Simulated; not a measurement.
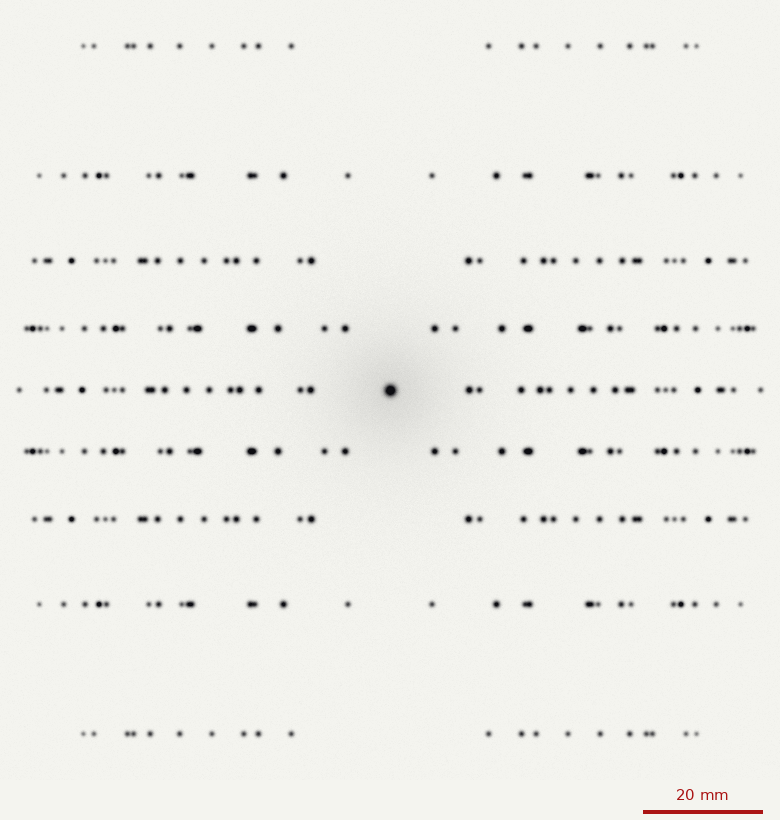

Simulated X-ray rotation photograph: Mo Kα radiation (λ = 0.7107 Å), cylindrical film of radius 57.3 mm unrolled, rotation axis vertical and normal to the beam, kinematic intensities without Lorentz or polarisation factors, the film spanning ±63° about the beam; spots down to d = 0.67 Å.

Question: Measure the layer lines and find the identity period along the axis.

Answer: The first layer line lies 10.4 mm from the equator, so tan ν = 0.181, sin ν = 0.178 and the period is λ/sin ν = 3.99 Å. Further lines follow at 21.8, 36.2, 58.1 mm.

The crystal is PrO₂, space group Immm (No. 71), a = 3.70 Å, b = 3.99 Å, c = 5.39 Å. Structure: coordinates from a relaxation with DFT, PAW plane waves, r2scan; the starting structure was generated, so it need not be a known form of this composition.

Question: About which axis was it rotated?

Answer: About [010], whose length in the conventional cell is 3.993 Å.

Run time: the run behind this (3 atoms in its input) took 14 min of wall time on 2 threads of Intel Xeon Platinum 8375C (Ice Lake). The host was shared, and the program was a development build.
